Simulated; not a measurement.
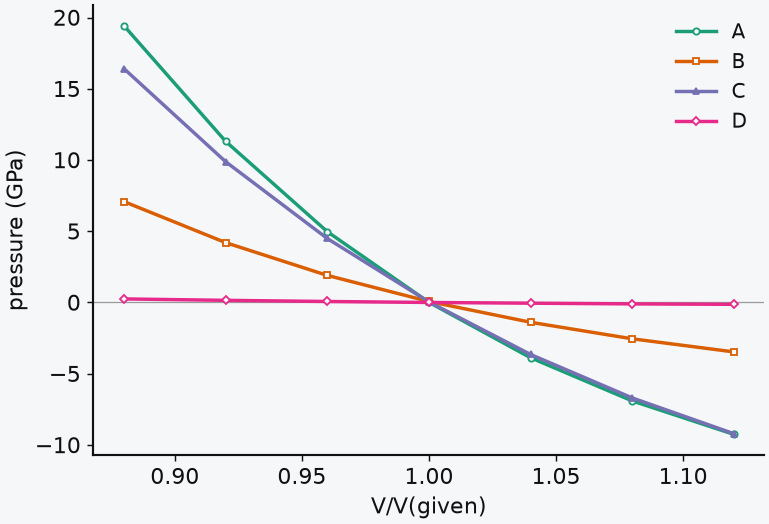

The picture above shows the pressure against V/V(given), with one curve for each element, for Bi, Cs, Cu and Hf (all in space group P6/mmm (No. 191)). The labels are replaced by letters.

Method: plane-wave DFT, scalar-relativistic PAW made under PBE with cores redone for the functional, no dispersion; the given relaxed cell is scaled uniformly, energy at zero smearing counts from the unscaled cell, pressure at the given Fermi-Dirac smearing is positive in compression. Level: BLYP, no spin polarisation.

wave cutoff 420 eV; smearing width 0.1 eV.

> Which letter stands for which compound?

A: Cu; B: Bi; C: Hf; D: Cs.

Cost: 28 timed runs behind this (BLYP equation of state; inputs of 3 atoms) needed 3.5 to 8.8 s of wall time each (median 5.5 s), on 2 threads of Arm Neoverse V1 (where recorded). Some hosts were shared, and the program was a development build.
